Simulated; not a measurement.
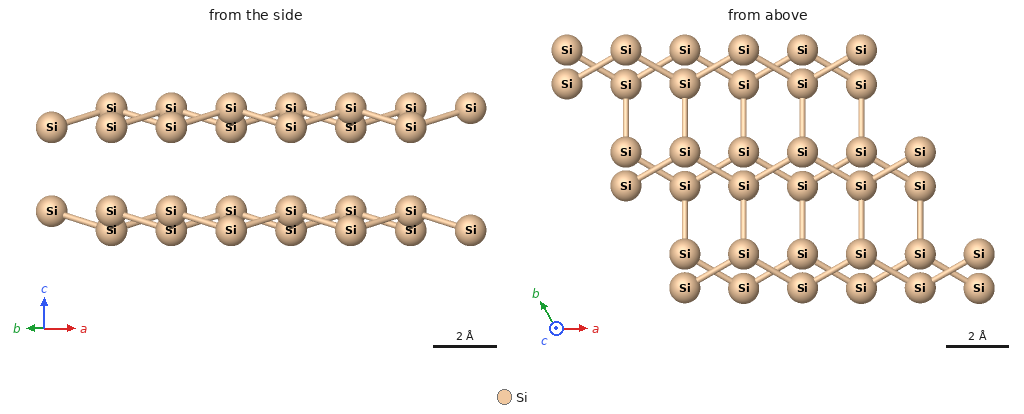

A ball-and-stick picture of a periodic sheet, seen from the side and from above. The surface normal points up in side views; the vacuum is left out. 3×3 cells are drawn in the plane, with atoms at the edges repeated.

The cell holds 4 Si.

Question: Estimate the thickness.

Answer: About 3.9 Å from the lowest to the highest atom.

Question: What is the stacking of atomic planes, top to bottom?

Answer: Four planes: Si / Si / Si / Si.

Question: How is it built?

Answer: The coordination shell of Si holds three Si in a trigonal pyramidal arrangement at about 2.3 Å. The contacts within bonding distance build Si layers parallel to the surface.

The cell started as a structure type filled with this element by a generator (whether the element takes this form wasn't checked). The atomic positions were relaxed with DFT PBE+D3(BJ), scalar-relativistic, plane waves, PAW, with some atoms or coordinates held.

Timing: the PBE+D3(BJ) relaxation behind this (4 atoms in its input) took 4.9 min on one thread (processor not recorded). The program was a development build.
